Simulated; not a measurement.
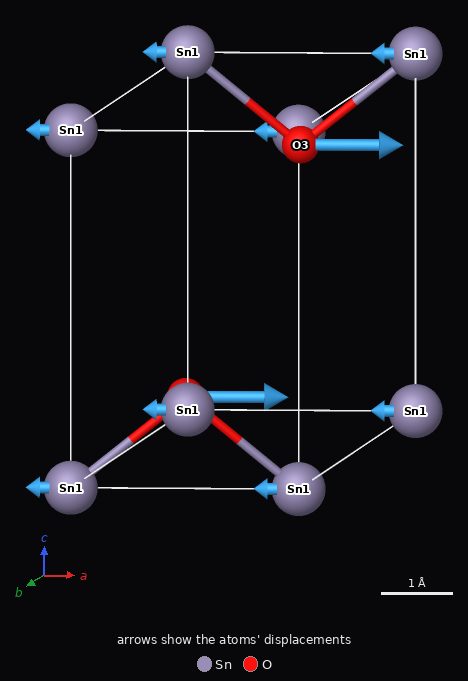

The lowest optical mode of solid SnO$_{2}$ (a generated structure), space group P-3m1 (No. 164), at the zone centre. The blue arrows give the relative displacements of the atoms. Style: ball-and-stick. Shown: the cell of the calculation, from a free direction.

All numbers below come from an electronic-structure code, DFT PBE, scalar-relativistic, plane waves, PAW.

Input file:
```yaml
crystal:
  lattice:
    - [3.227973943, 0.0, 0.0]
    - [-1.6139869715, 2.7955074374, 0.0]
    - [0.0, 0.0, 5.5218884733]
  atoms:
    - { symbol: Sn, position: [0.0, 0.0, 0.0] }
    - { symbol: O, position: [0.3333333333, 0.6666666667, 0.1832040066] }
    - { symbol: O, position: [0.6666666667, 0.3333333333, 0.8167959934] }
basis:
  ecutwfc: 420
kpoints:
  mp_grid: { grid: [12, 12, 6] }
hamiltonian:
  xc: pbe
scf:
  occupations: { method: fixed }
output:
  eigenvalues: true
phonons:
  method: dfpt
  dielectric: true
  rigid_motions: translations
  eigenvectors: true
  qmesh: [3, 3, 1]
  temperatures: { t_max: 1000, t_step: 100 }
  qpath:
    path:
      - [[0.0, 0.0, 0.0], [0.5, 0.0, 0.0], [0.33333333, 0.33333333, 0.0], [0.0, 0.0, 0.0], [0.0, 0.0, 0.5], [0.5, 0.0, 0.5], [0.33333333, 0.33333333, 0.5], [0.0, 0.0, 0.5]]
      - [[0.5, 0.0, 0.5], [0.5, 0.0, 0.0]]
      - [[0.33333333, 0.33333333, 0.5], [0.33333333, 0.33333333, 0.0]]
    npoints: 8
```

Run as
```bash
dft run input.yaml --threads 1 --pin off --max-ram 2560MiB --backend cpu --events-out ev --progress --plain --runs-dir out
```

Frequencies are those without the non-analytic (LO–TO) term.

Q: Is the structure stable against all modes at this point?

A: Yes: this softest mode has a real frequency, and so have all others here. That speaks for this wave vector alone: the rest of the zone isn't judged here. This is the E_u mode (doubly degenerate; one member of the set is drawn) at 379 cm⁻¹, the lowest optical level, infrared-active by symmetry. The O sublattice moves against the Sn sublattice, along a; it stretches short O–Sn bonds (2.12 Å); the kinetic energy is shared as O 79 %, Sn 21 %. Its infrared intensity is 38 (D/Å)²/amu for the set.

Limits of the set-up: without a dispersion correction the spacing of layers or molecules that only dispersion holds together is unreliable.

Timing: a run of the PBE phonon calculation behind this took 7.8 min of wall time on one thread of Arm Neoverse V2, with a peak memory of 1.3 GiB. The host was shared, and the program was a development build.
